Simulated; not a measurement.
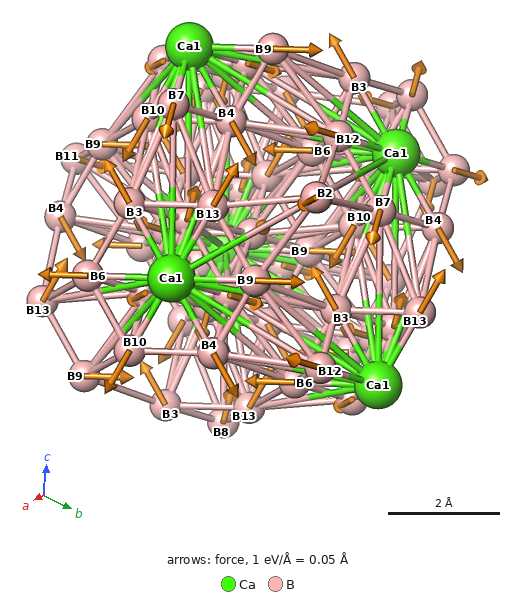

Starting geometry of solid CaB₁₂ (a generated structure, set up in Im-3m) (coarse preliminary run) with the computed forces as orange arrows. Style: ball-and-stick. Shown: the atoms within 4.2 Å of the atom that moves most (axes of the cell of the calculation), slightly off an axis.

Theory: DFT PBE, scalar-relativistic, plane waves, PAW.

Input
```yaml
crystal:
  lattice:
    - [-2.48261008, 2.48261008, 2.48261008]
    - [2.48261008, -2.48261008, 2.48261008]
    - [2.48261008, 2.48261008, -2.48261008]
  atoms:
    - { symbol: Ca, position: [0.0, 0.0, 0.0] }
    - { symbol: B, position: [0.55702922, 0.77851461, 0.77851461] }
    - { symbol: B, position: [0.0, 0.77851461, 0.22148539] }
    - { symbol: B, position: [0.0, 0.22148539, 0.77851461] }
    - { symbol: B, position: [0.44297078, 0.22148539, 0.22148539] }
    - { symbol: B, position: [0.77851461, 0.55702922, 0.77851461] }
    - { symbol: B, position: [0.22148539, 0.0, 0.77851461] }
    - { symbol: B, position: [0.77851461, 0.0, 0.22148539] }
    - { symbol: B, position: [0.22148539, 0.44297078, 0.22148539] }
    - { symbol: B, position: [0.77851461, 0.77851461, 0.55702922] }
    - { symbol: B, position: [0.77851461, 0.22148539, 0.0] }
    - { symbol: B, position: [0.22148539, 0.77851461, 0.0] }
    - { symbol: B, position: [0.22148539, 0.22148539, 0.44297078] }
basis:
  ecutwfc: 420
kpoints:
  mp_grid: { grid: [6, 6, 6] }
hamiltonian:
  xc: pbe
scf:
  occupations: { method: gaussian, width: 0.1 }
  lower_state_search: "off"
output:
  forces: true
  stress: true
  eigenvalues: true
relax:
  adjacent_minimum: "off"
  f_tol: 0.04
  max_steps: 70
  cell: { stress_tol: 0.4 }
```

Command:
```bash
dft run input.yaml --threads 1 --pin off --max-ram 2048MiB --backend cpu --events-out ev --progress --plain --runs-dir out
```

Is this structure relaxed? If not, where do the atoms go?

It isn't relaxed: the largest force vector, on B atoms, is 18.83 eV/Å. The atoms end up moving mostly along the starting forces (cosine between the two patterns 1.00). The energy falls by 70.155 eV per cell of the calculation in 12 accepted moves (15 points after the start). Largest force component: 13 eV/Å at the start, 0.00098 eV/Å at the end. Pressure: 356.26 GPa at the start and −0.08 GPa at the end. The line search rejected the trial step at point 10 of the run, counted from 0. The SCF was repeated twice at an unchanged geometry on a basis and grid sized afresh for the cell, which shifted the energy by 0.828 eV per cell of the calculation at most. The largest moves relative to the cell, 1.10 Å, are those of 12 atoms (B2, B3, B4, B5 and others). B5 goes along [2 1 1]. Ca stays in place. The volume changes by +81.2 %, with a = b = c 4.300 → 5.242 Å (+21.9 %). Among the contacts that change: B10–B11 2.199 → 4.232 Å, Ca1–B10 1.555 → 2.993 Å, B2–B10 1.555 → 2.993 Å, B10–B11 (another image) 2.766 → 1.821 Å. Near contacts open: B2–B10 (1.56 → 2.99 Å), B2–B11 (1.56 → 2.99 Å), B2–B6 (1.56 → 2.99 Å), B2–B8 (1.56 → 2.99 Å). Bond angles that change, for instance: B7–B2–B13 106.8° → 166.4°, Ca1–B2–B7 126.6° → 83.2°, B7–B2–B9 88.8° → 62.1°. The space group stays Im-3m (No. 229). The run took 40 s on 1 thread of Intel(R) Xeon(R) Platinum 8488C (Sapphire Rapids), on a shared host, peak memory 0.45 GiB.
